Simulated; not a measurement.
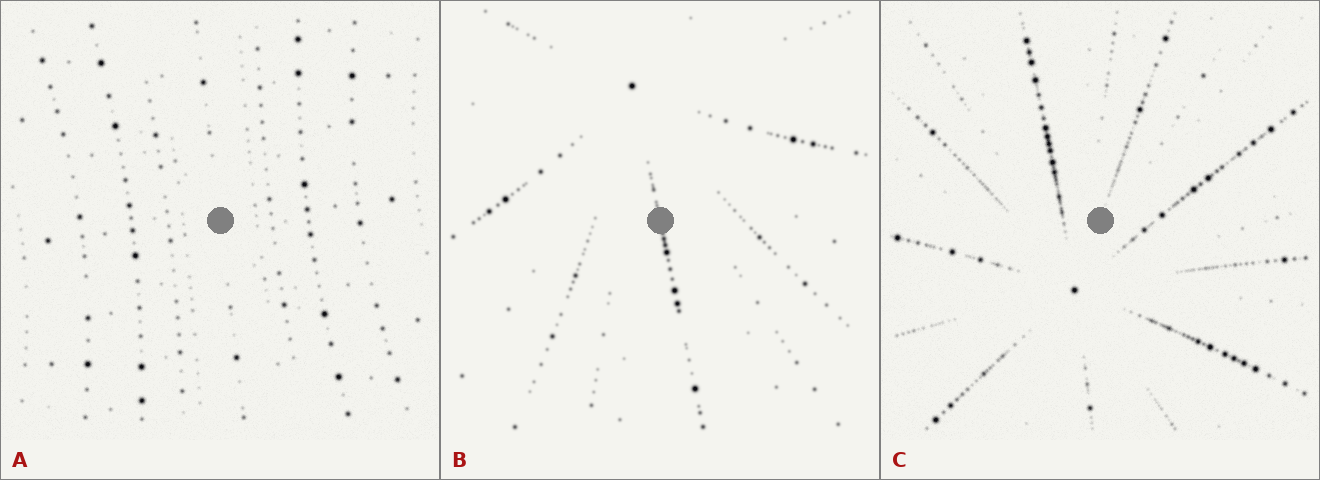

Simulated back-reflection Laue patterns (white X-rays, 0.45 to 2.2 Å, flat plate covering ±45° about the beam, kinematic intensities, seen from the source). Crystal: LiF, space group P-3m1 (No. 164), a = 2.803 Å, c = 16.988 Å (hexagonal axes). Structure: coordinates from a relaxation with the program, DFT PBEsol, scalar-relativistic, plane waves, PAW; the starting structure was generated, so it need not be a known form of this composition.

Question: The directions [100], [101], [211] point towards the source, in some order. Which is which?

Answer: A: [100], symmetry 2 (a twofold rotation only). B: [211], symmetry m (one mirror line). C: [101], symmetry 1 (no symmetry). The Laue class is -3m.

Run time: the PBEsol cell relaxation behind this (14 atoms in its input) took 59 s on one thread of Intel Xeon Platinum 8375C (Ice Lake), with a peak memory of 0.49 GiB. The host was shared with other jobs. The program was a development build.
